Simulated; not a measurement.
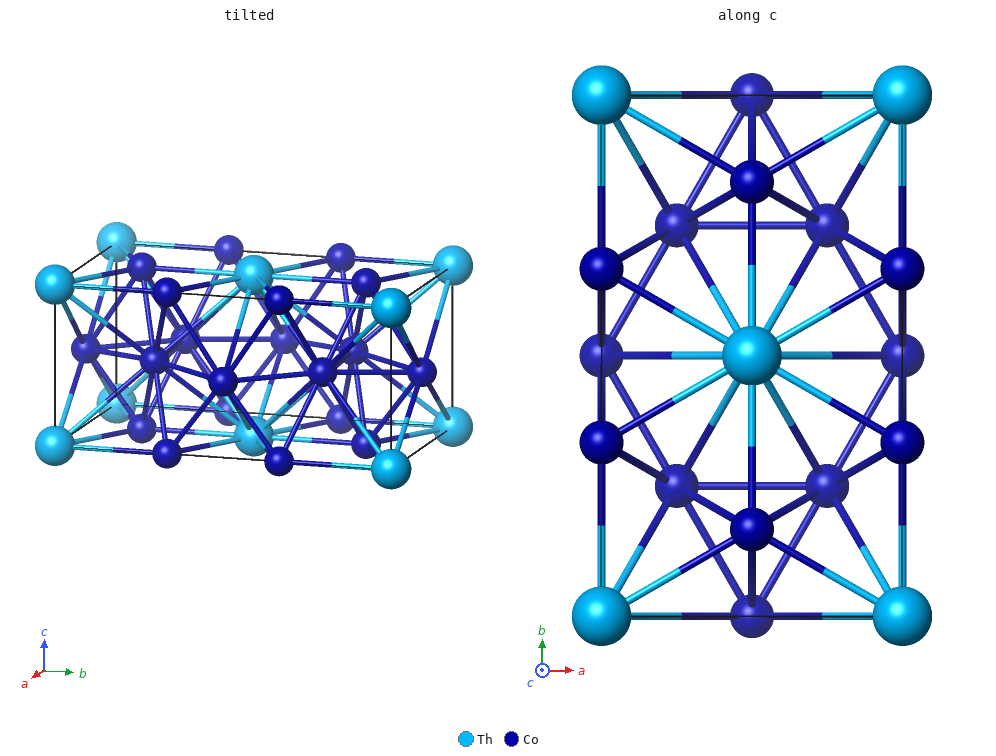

The structure above is drawn in ball-and-stick style and viewed slightly off an axis and along the c axis. Atoms at the boundary of the conventional unit cell (the box) are drawn once for each face, edge or corner they touch. Cell: a = 4.95 Å, b = 8.57 Å, c = 4.01 Å, α = 90.00°, β = 90.00°, γ = 90.00°.

It derives from a structure type known for this compound. The cell was then strained or its atoms displaced on purpose. It went into a calculation with the program.

**Explain the picture.**

Chemical formula ThCo₅. The lattice is base-centred orthorhombic and the space group Cmm2 (No. 35). The cell has 12 atoms, namely 2 Th, 10 Co.

All computed values are from the program, DFT PBE, scalar-relativistic, plane waves, PAW. Settings: 420 eV cutoff, k-points about 0.20 Å⁻¹ apart, Gaussian smearing of 0.05 eV, collinear spins.

**Which atoms carry magnetic moments in this run, and how do they order?**

The state reached has parallel main moments. Sizes: Co 1.3 to 1.5 μB; net moment 6.3 μB in the run's cell of 6 atoms.

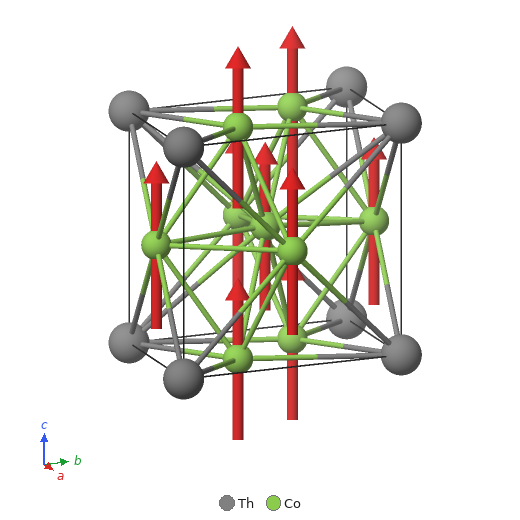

Site moments above 0.25 μB as arrows, small induced ones on non-metal atoms left out (red along the largest or up, blue against, purple across). The run's cell of 6 atoms is drawn, so axes and origin can differ from the first picture.

**Classify it as metallic or gapped, with the value.**

No gap: in this calculation bands cross the Fermi level.

**Is this the optimised geometry for these settings?**

No. The largest force is 0.92 eV/Å, on Co. The pressure is 0.4 GPa, so the cell would expand.

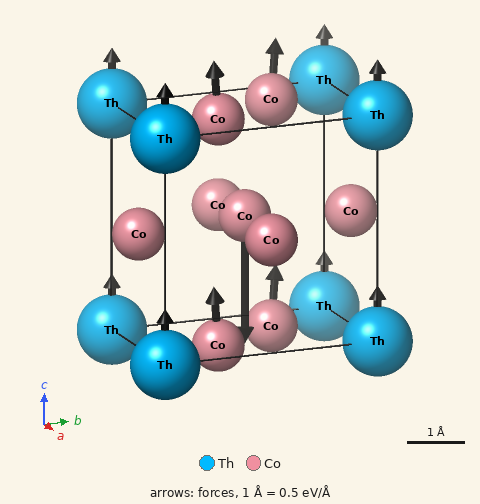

The forces as arrows. The run's cell of 6 atoms is drawn, so axes and origin can differ from the first picture.

Time and hardware: the PBE single point behind this (6 atoms in its input) took 47 s (wall time) on 4 threads of Arm Neoverse V2, with a peak memory of 0.96 GiB. The command was `dft run input.yaml --threads 4 --pin off --max-ram 8192MiB --backend cpu --events-out ev --progress --plain --runs-dir out`. The host was shared, so the time is rough. The program was a development build.
